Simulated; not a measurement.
NaCl: phonon calculation (part 1 of 2)

System: NaCl (Pm-3m, 2 atoms in the cell).
Method: DFT PBE, scalar-relativistic, plane waves, PAW, no spin polarisation.

It belongs to a series of runs on one base structure; here: response run with fd0.1.

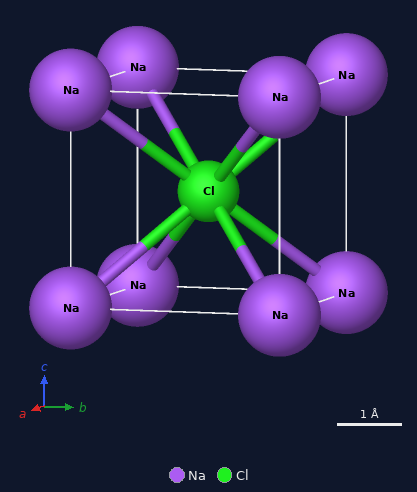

Fig. 1: The structure as given in the input (ball-and-stick view of the cell of the calculation, seen slightly off an axis).

## Summary

```csv
quantity,value
outcome,converged
space group (tolerance 0.01 Å),Pm-3m (221)
electrons treated,16
free energy,−2569.2358 eV
Fermi energy,2.772 eV
gap on the k-point mesh,4.14 eV
largest force (length of the vector),under 0.001 eV/Å
hardware,"1 thread of an Arm (aarch64) CPU, shared host"
wall time,29 s
peak memory,0.32 GiB
```

## The input
```yaml
crystal:
  lattice:
    - [3.4477, 0.0, 0.0]
    - [0.0, 3.4477, 0.0]
    - [0.0, 0.0, 3.4477]
  atoms:
    - { symbol: Na, position: [0.0, 0.0, 0.0] }
    - { symbol: Cl, position: [0.5, 0.5, 0.5] }
basis:
  ecutwfc: 420
kpoints:
  mp_grid: { grid: [8, 8, 8] }
hamiltonian:
  xc: pbe
scf:
  occupations: { method: fixed }
output:
  eigenvalues: true
phonons:
  method: fd
  dielectric: false
  amplitude: 0.1
  supercell: [1, 1, 1]
```

Command:
```bash
dft run input.yaml --threads 1 --pin off --max-ram 1228MiB --backend cpu --events-out ev --progress --plain --runs-dir out
```

## Output
```
Engine: dft, aarch64-unknown-linux-gnu
Pseudopotentials: kind: paw
Pseudopotential: Na, paw, valence charge 9, recommended cutoff 420 eV (normal), Na.paw
Pseudopotential: Cl, paw, valence charge 7, recommended cutoff 420 eV (normal), Cl.paw
Functional definition: PBE
  parameter kappa = 0.804
  parameter beta = 0.06672455060314922
  exchange = pbe_x(kappa = kappa, mu = beta*pi^2/3)
  correlation = pbe_c(beta = beta)
Crystal: 2 atoms, lattice volume = 40.982 Å³
Basis set: ecut = 420 eV, 799 PW (Γ), exchange–correlation on 48×48×48 points (8 copies of the dense FFT grid, shifted against one another)
Bands: 12, of which v1, the nominal top of the filled ones, is band 8 counted from 1 (7 counted from 0)
Symmetry: 48 space group operations
k-points: 35 of 512
Non-local potential: Na, projectors of the file, l = 0: 3, l = 1: 2, l = 2: 1
Non-local potential: Cl, projectors of the file, l = 0: 2, l = 1: 2, l = 2: 2
PAW form: soft (Blöchl's): semilocal exchange-correlation on the pseudo side does not see the compensation charge
PAW one-centre angular grid: Na, 110 points (default); XC on 64 Gauss nodes
PAW one-centre angular grid: Cl, 110 points (default); XC on 64 Gauss nodes
Initial density: superposition of atomic densities (neutral atoms: chi_scale 0, normalization atom), corrected by the library's trained network
Initial wavefunctions: pseudopotential atomic-orbital guess
Functional: x = pbe(κ = 0.804, μ = 0.2195149727645171), c = pbe(β = 0.06672455060314922)
SCF iter   1: F=—  HF=-2569.235769 eV  |F-HF|=—  |Δ(HF+E_count)|=         —  Δρ=8.67e-4  dr2=4.42e-4  ethr=1.77e-3  ⟨swp⟩=4.9  Hψ=2127  notcnv=0  defer=54
preconditioner: auto → none  [insulator: Δε(μ)=4.126 eV  Ē_g=13.635 eV  n_scr=6 (ndim 8)  ℏωp=16.4 eV  f_vac=0.006  ε∞_Penn≈2.4]
SCF iter   2: F=—  HF=-2569.236213 eV  |F-HF|=—  |Δ(HF+E_count)|=   4.45e-4  Δρ=1.27e-3  dr2=1.01e-3  ethr=2.76e-6  ⟨swp⟩=2.0  Hψ=1033  notcnv=0  defer=62
SCF iter   3: F=—  HF=-2569.235966 eV  |F-HF|=—  |Δ(HF+E_count)|=   2.48e-4  Δρ=7.22e-4  dr2=3.32e-4  ethr=2.76e-6  ⟨swp⟩=2.0  Hψ=503  notcnv=0  defer=61
SCF iter   4: F=—  HF=-2569.235855 eV  |F-HF|=—  |Δ(HF+E_count)|=   1.10e-4  Δρ=1.87e-4  dr2=2.23e-5  ethr=2.07e-6  ⟨swp⟩=2.0  Hψ=514  notcnv=0  defer=58
SCF iter   5: F=—  HF=-2569.235828 eV  |F-HF|=—  |Δ(HF+E_count)|=   2.69e-5  Δρ=1.42e-4  dr2=1.31e-5  ethr=1.39e-7  ⟨swp⟩=2.0  Hψ=560  notcnv=0  defer=3
SCF iter   6: F=—  HF=-2569.235827 eV  |F-HF|=—  |Δ(HF+E_count)|=   1.50e-6  Δρ=8.22e-5  dr2=4.36e-6  ethr=8.19e-8  ⟨swp⟩=1.0  Hψ=420  notcnv=0
SCF iter   7: F=—  HF=-2569.235826 eV  |F-HF|=—  |Δ(HF+E_count)|=   1.00e-6  Δρ=4.37e-5  dr2=1.23e-6  ethr=2.73e-8  ⟨swp⟩=1.2  Hψ=451  notcnv=0
SCF iter   8: F=—  HF=-2569.235826 eV  |F-HF|=—  |Δ(HF+E_count)|=   7.77e-7  Δρ=1.76e-5  dr2=2.01e-7  ethr=7.72e-9  ⟨swp⟩=2.0  Hψ=494  notcnv=0
SCF iter   9: F=—  HF=-2569.235826 eV  |F-HF|=—  |Δ(HF+E_count)|=   5.88e-8  Δρ=5.62e-6  dr2=2.06e-8  ethr=1.26e-9  ⟨swp⟩=2.0  Hψ=504  notcnv=0
SCF iter  10: F=-2569.235826 eV  HF=-2569.235826 eV  |F-HF|=8.19e-12  |Δ(HF+E_count)|=   6.53e-9  Δρ=1.22e-7  dr2=1.13e-11  ethr=6.25e-12  ⟨swp⟩=4.0  Hψ=2051  notcnv=0
SCF 1 converged in 10 iterations: F = -2569.235826 eV  dr2 = 1.13e-11
  greatest PAW one-centre occupation: 0.999 electrons in one spin orbital (limit 2), on the Na atom at site 0 (counted from 0), in its partial waves of l = 0
Symmetry: 6 space group operations
k-points: 65 of 512 (time reversal used)
Initial density: handed on by an earlier stage of this run
Initial wavefunctions: those handed on with the density
iter 1 solved again at ethr=2.21e-4 eV; its pass at ethr=3.10e-3 eV (dr2=3.53e-2 eV) is discarded
SCF iter   1: F=—  HF=-2569.250480 eV  |F-HF|=—  |Δ(HF+E_count)|=         —  Δρ=1.17e-2  dr2=3.60e-2  ethr=2.21e-4  ⟨swp⟩=1.0  Hψ=5655  notcnv=0  defer=3
preconditioner: auto → none  [insulator: Δε(μ)=4.153 eV  Ē_g=13.653 eV  n_scr=6 (ndim 8)  ℏωp=16.4 eV  f_vac=0.008  ε∞_Penn≈2.4]
SCF iter   2: F=—  HF=-2569.235285 eV  |F-HF|=—  |Δ(HF+E_count)|=   1.52e-2  Δρ=4.99e-3  dr2=5.49e-3  ethr=2.21e-4  ⟨swp⟩=3.0  Hψ=1298  notcnv=0  defer=109
SCF iter   3: F=—  HF=-2569.233002 eV  |F-HF|=—  |Δ(HF+E_count)|=   2.28e-3  Δρ=6.58e-4  dr2=1.00e-4  ethr=3.43e-5  ⟨swp⟩=2.1  Hψ=1377  notcnv=0  defer=118
SCF iter   4: F=—  HF=-2569.232989 eV  |F-HF|=—  |Δ(HF+E_count)|=   1.24e-5  Δρ=1.49e-4  dr2=2.99e-6  ethr=6.26e-7  ⟨swp⟩=2.2  Hψ=1030  notcnv=0  defer=27
SCF iter   5: F=—  HF=-2569.233001 eV  |F-HF|=—  |Δ(HF+E_count)|=   1.16e-5  Δρ=1.62e-5  dr2=9.55e-8  ethr=1.87e-8  ⟨swp⟩=2.8  Hψ=1330  notcnv=0
SCF iter   6: F=—  HF=-2569.232998 eV  |F-HF|=—  |Δ(HF+E_count)|=   3.16e-6  Δρ=3.75e-6  dr2=2.93e-9  ethr=5.97e-10  ⟨swp⟩=2.0  Hψ=1046  notcnv=0
SCF iter   7: F=—  HF=-2569.232998 eV  |F-HF|=—  |Δ(HF+E_count)|=   2.19e-9  Δρ=8.36e-7  dr2=1.30e-10  ethr=1.83e-11  ⟨swp⟩=2.6  Hψ=1143  notcnv=0
SCF iter   8: F=-2569.232998 eV  HF=-2569.232998 eV  |F-HF|=2.73e-12  |Δ(HF+E_count)|=  1.76e-10  Δρ=1.92e-7  dr2=7.62e-12  ethr=1.00e-12  ⟨swp⟩=4.0  Hψ=2579  notcnv=0
SCF 2 converged in 8 iterations: F = -2569.232998 eV  dr2 = 7.62e-12
iter 1 solved again at ethr=1.13e-5 eV; its pass at ethr=3.10e-3 eV (dr2=1.81e-3 eV) is discarded
SCF iter   1: F=—  HF=-2569.232420 eV  |F-HF|=—  |Δ(HF+E_count)|=         —  Δρ=2.60e-3  dr2=1.74e-3  ethr=1.13e-5  ⟨swp⟩=2.0  Hψ=5199  notcnv=0  defer=125
preconditioner: auto → none  [insulator: Δε(μ)=4.142 eV  Ē_g=13.647 eV  n_scr=6 (ndim 8)  ℏωp=16.4 eV  f_vac=0.009  ε∞_Penn≈2.4]
SCF iter   2: F=—  HF=-2569.232787 eV  |F-HF|=—  |Δ(HF+E_count)|=   3.67e-4  Δρ=1.19e-3  dr2=3.68e-4  ethr=1.09e-5  ⟨swp⟩=2.0  Hψ=923  notcnv=0  defer=126
SCF iter   3: F=—  HF=-2569.233004 eV  |F-HF|=—  |Δ(HF+E_count)|=   2.18e-4  Δρ=2.19e-4  dr2=1.25e-5  ethr=2.30e-6  ⟨swp⟩=2.1  Hψ=1128  notcnv=0  defer=126
SCF iter   4: F=—  HF=-2569.232997 eV  |F-HF|=—  |Δ(HF+E_count)|=   7.12e-6  Δρ=3.79e-5  dr2=3.01e-7  ethr=7.83e-8  ⟨swp⟩=2.0  Hψ=980  notcnv=0  defer=10
SCF iter   5: F=—  HF=-2569.232998 eV  |F-HF|=—  |Δ(HF+E_count)|=   3.02e-7  Δρ=7.78e-6  dr2=3.29e-8  ethr=1.88e-9  ⟨swp⟩=2.0  Hψ=1040  notcnv=0
SCF iter   6: F=—  HF=-2569.232998 eV  |F-HF|=—  |Δ(HF+E_count)|=   1.02e-8  Δρ=1.69e-6  dr2=4.81e-10  ethr=2.06e-10  ⟨swp⟩=2.0  Hψ=1031  notcnv=0
SCF iter   7: F=-2569.232998 eV  HF=-2569.232998 eV  |F-HF|=1.96e-11  |Δ(HF+E_count)|=  7.87e-11  Δρ=2.88e-7  dr2=1.19e-11  ethr=1.00e-12  ⟨swp⟩=4.1  Hψ=2539  notcnv=0
SCF 3 converged in 7 iterations: F = -2569.232998 eV  dr2 = 1.19e-11
the harmonic batch is solved at displacements of 0.05 Å and a dr2 threshold of 1.0e-9 eV too, to whose constants those of the typed 0.1 Å and 1.0e-9 eV are held (scf.occupations.method, Limitations)
SCF iter   1: F=—  HF=-2569.235769 eV  |F-HF|=—  |Δ(HF+E_count)|=         —  Δρ=8.67e-4  dr2=4.42e-4  ethr=1.77e-3  ⟨swp⟩=4.9  Hψ=2127  notcnv=0  defer=54
SCF iter   2: F=—  HF=-2569.236213 eV  |F-HF|=—  |Δ(HF+E_count)|=   4.45e-4  Δρ=1.27e-3  dr2=1.01e-3  ethr=2.76e-6  ⟨swp⟩=2.0  Hψ=1033  notcnv=0  defer=62
SCF iter   3: F=—  HF=-2569.235966 eV  |F-HF|=—  |Δ(HF+E_count)|=   2.48e-4  Δρ=7.22e-4  dr2=3.32e-4  ethr=2.76e-6  ⟨swp⟩=2.0  Hψ=503  notcnv=0  defer=61
SCF iter   4: F=—  HF=-2569.235855 eV  |F-HF|=—  |Δ(HF+E_count)|=   1.10e-4  Δρ=1.87e-4  dr2=2.23e-5  ethr=2.07e-6  ⟨swp⟩=2.0  Hψ=514  notcnv=0  defer=58
SCF iter   5: F=—  HF=-2569.235828 eV  |F-HF|=—  |Δ(HF+E_count)|=   2.69e-5  Δρ=1.42e-4  dr2=1.31e-5  ethr=1.39e-7  ⟨swp⟩=2.0  Hψ=560  notcnv=0  defer=3
SCF iter   6: F=—  HF=-2569.235827 eV  |F-HF|=—  |Δ(HF+E_count)|=   1.50e-6  Δρ=8.22e-5  dr2=4.36e-6  ethr=8.19e-8  ⟨swp⟩=1.0  Hψ=420  notcnv=0
SCF iter   7: F=—  HF=-2569.235826 eV  |F-HF|=—  |Δ(HF+E_count)|=   1.00e-6  Δρ=4.37e-5  dr2=1.23e-6  ethr=2.73e-8  ⟨swp⟩=1.2  Hψ=451  notcnv=0
SCF iter   8: F=—  HF=-2569.235826 eV  |F-HF|=—  |Δ(HF+E_count)|=   7.77e-7  Δρ=1.76e-5  dr2=2.01e-7  ethr=7.72e-9  ⟨swp⟩=2.0  Hψ=494  notcnv=0
SCF iter   9: F=—  HF=-2569.235826 eV  |F-HF|=—  |Δ(HF+E_count)|=   5.88e-8  Δρ=5.62e-6  dr2=2.06e-8  ethr=1.26e-9  ⟨swp⟩=2.0  Hψ=504  notcnv=0
SCF iter  10: F=-2569.235826 eV  HF=-2569.235826 eV  |F-HF|=8.19e-12  |Δ(HF+E_count)|=   6.53e-9  Δρ=1.22e-7  dr2=1.13e-11  ethr=6.25e-12  ⟨swp⟩=4.0  Hψ=2051  notcnv=0
SCF 4 converged in 10 iterations: F = -2569.235826 eV  dr2 = 1.13e-11
Initial wavefunctions: pseudopotential atomic-orbital guess (no wavefunctions were taken with the density)
iter 1 solved again at ethr=6.21e-5 eV; its pass at ethr=3.10e-3 eV (dr2=9.94e-3 eV) is discarded
SCF iter   1: F=—  HF=-2569.239536 eV  |F-HF|=—  |Δ(HF+E_count)|=         —  Δρ=5.90e-3  dr2=9.09e-3  ethr=6.21e-5  ⟨swp⟩=1.6  Hψ=5271  notcnv=0  defer=112
preconditioner: auto → none  [insulator: Δε(μ)=4.144 eV  Ē_g=13.648 eV  n_scr=6 (ndim 8)  ℏωp=16.4 eV  f_vac=0.008  ε∞_Penn≈2.4]
SCF iter   2: F=—  HF=-2569.235723 eV  |F-HF|=—  |Δ(HF+E_count)|=   3.81e-3  Δρ=2.51e-3  dr2=1.37e-3  ethr=5.68e-5  ⟨swp⟩=3.0  Hψ=1302  notcnv=0  defer=119
SCF iter   3: F=—  HF=-2569.235149 eV  |F-HF|=—  |Δ(HF+E_count)|=   5.75e-4  Δρ=3.30e-4  dr2=2.60e-5  ethr=8.58e-6  ⟨swp⟩=2.1  Hψ=1375  notcnv=0  defer=116
SCF iter   4: F=—  HF=-2569.235134 eV  |F-HF|=—  |Δ(HF+E_count)|=   1.46e-5  Δρ=7.64e-5  dr2=7.41e-7  ethr=1.63e-7  ⟨swp⟩=2.0  Hψ=986  notcnv=0  defer=6
SCF iter   5: F=—  HF=-2569.235133 eV  |F-HF|=—  |Δ(HF+E_count)|=   1.08e-6  Δρ=8.14e-6  dr2=2.73e-8  ethr=4.63e-9  ⟨swp⟩=2.7  Hψ=1314  notcnv=0  defer=1
SCF iter   6: F=—  HF=-2569.235133 eV  |F-HF|=—  |Δ(HF+E_count)|=   3.91e-9  Δρ=2.00e-6  dr2=9.80e-10  ethr=1.70e-10  ⟨swp⟩=2.0  Hψ=1040  notcnv=0  defer=1
SCF iter   7: F=-2569.235133 eV  HF=-2569.235133 eV  |F-HF|=3.73e-11  |Δ(HF+E_count)|=  2.70e-10  Δρ=3.70e-7  dr2=2.07e-11  ethr=1.00e-12  ⟨swp⟩=4.0  Hψ=2537  notcnv=0
SCF 5 converged in 7 iterations: F = -2569.235133 eV  dr2 = 2.07e-11
iter 1 solved again at ethr=8.92e-6 eV; its pass at ethr=3.10e-3 eV (dr2=1.43e-3 eV) is discarded
```
